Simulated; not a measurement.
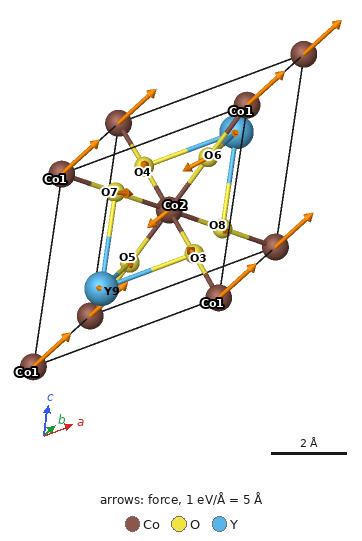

Starting geometry of crystalline YCoO3 (a generated structure, set up in Pm-3m) with the computed forces as orange arrows. A ball-and-stick model of the cell of the calculation, seen slightly off an axis.

The start is a swapped structure (perovskite).

Computed with an electronic-structure code, DFT, PAW plane waves, LDA. (plane-wave cutoff 420 eV; k-point mesh 5 × 5 × 5; occupations fermi dirac; smearing width 0.0268 eV; collinear spin; cell and atoms relaxed; at most 80 steps)

> What follows when this structure is relaxed?

It isn't relaxed: the largest force vector, on a Co atom, is 0.29 eV/Å. The final displacements have little in common with the starting forces (cosine between the two patterns 0.10). Over 12 accepted moves (14 points after the start) the energy falls by 301 meV per atom. With the target pressure of 5 GPa, the enthalpy E + pV changes by −353 meV per atom. The largest force component goes from 0.29 to 0.00017 eV/Å. Pressure: −23.64 GPa at the start and 4.97 GPa at the end. The SCF was repeated twice at an unchanged geometry on a basis and grid sized afresh for the cell, which shifted the energy by 4.7 meV per atom at most. The largest moves relative to the cell, 0.45 Å, are those of O atoms. By element the largest moves are O 0.45 Å, Co 0.01 Å, Y 0.01 Å. The volume changes by −15.1 %, with a = b 5.402 → 5.253 Å (−2.8 %), c 5.402 → 4.988 Å (−7.7 %), α 60.0° → 58.2°, β 60.0° → 58.2°. Near-neighbour distances that change, for instance: O–Y 2.713 → 2.176 Å, O–Y 2.690 → 3.077 Å, Co–Y 3.316 → 2.970 Å, O–Y 2.709 → 2.534 Å. Among the angles between lasting bonds that change: Co–O–Co 179.8° → 152.1°, Co–O–Co 179.3° → 152.1°, Y–O–Y 179.6° → 159.5°. The space group (tolerance 0.01 Å) goes from P1 (No. 1) to R-3c (No. 167). The program noted that the start was displaced slightly to test its symmetry, and that the starting moments weren't kept.

The run behind this (10 atoms in its input) took 10 min of wall time on 2 threads of AMD EPYC 9R14 (Zen 4), with a peak memory of 0.92 GiB. Command: `dft run input.yaml --threads 2 --pin off --max-ram 4096MiB --backend cpu --events-out ev --progress --plain --runs-dir out`. The host was shared, so the time is rough. The program was a development build.
